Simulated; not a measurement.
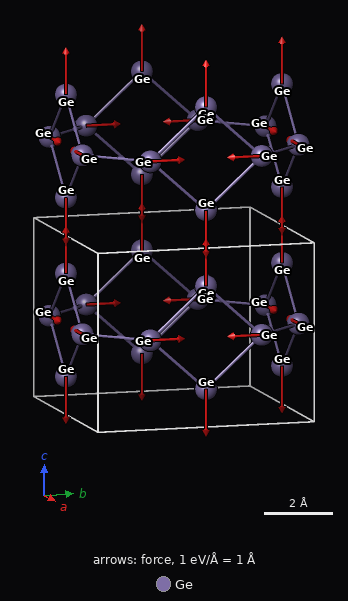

Starting geometry of a crystal of Ge (a generated structure, set up in P4/mmm) (coarse preliminary run) with the computed forces as red arrows. A ball-and-stick model of the cell of the calculation, repeated 1 × 1 × 2 with one cell outlined, seen slightly off an axis.

Level of theory: DFT PBE, scalar-relativistic, plane waves, PAW. Settings: plane-wave cutoff 420 eV; k-point mesh 4 × 4 × 4; occupations gaussian; smearing width 0.1 eV; no spin polarisation; cell and atoms relaxed; force threshold 0.04 eV/Å; at most 70 steps.

**What follows when this structure is relaxed?**

It isn't relaxed: the largest force vector, on Ge atoms, is 1.49 eV/Å. The atoms end up moving mostly along the starting forces (cosine between the two patterns 0.98). The energy falls by 1.757 eV per cell of the calculation in 4 accepted moves (5 points after the start). The largest force component goes from 1.5 to 0.034 eV/Å. Pressure: 10.93 GPa at the start and 0.20 GPa at the end. At 1 point the geometry stayed and the basis and grid were re-selected for the new cell (energy shift of 26.1 meV per cell of the calculation at most each time). The largest moves relative to the cell, 0.043 Å, are those of Ge atoms. The volume changes by +22.6 %, with a = b 6.685 → 7.234 Å (+8.2 %), c 5.380 → 5.630 Å (+4.6 %). Some distances before and after: Ge–Ge 2.290 → 2.539 Å, Ge–Ge 2.315 → 2.461 Å, Ge–Ge 2.287 → 2.321 Å. The space group stays P4/mmm (No. 123).

The PBE cell relaxation behind this (8 atoms in its input) took 2.1 min on one thread of Arm Neoverse V2, with a peak memory of 0.62 GiB. Command: `dft run input.yaml --threads 1 --pin off --max-ram 2560MiB --backend cpu --events-out ev --progress --plain --runs-dir out`. The host was shared, so the time is rough. The program was a development build.
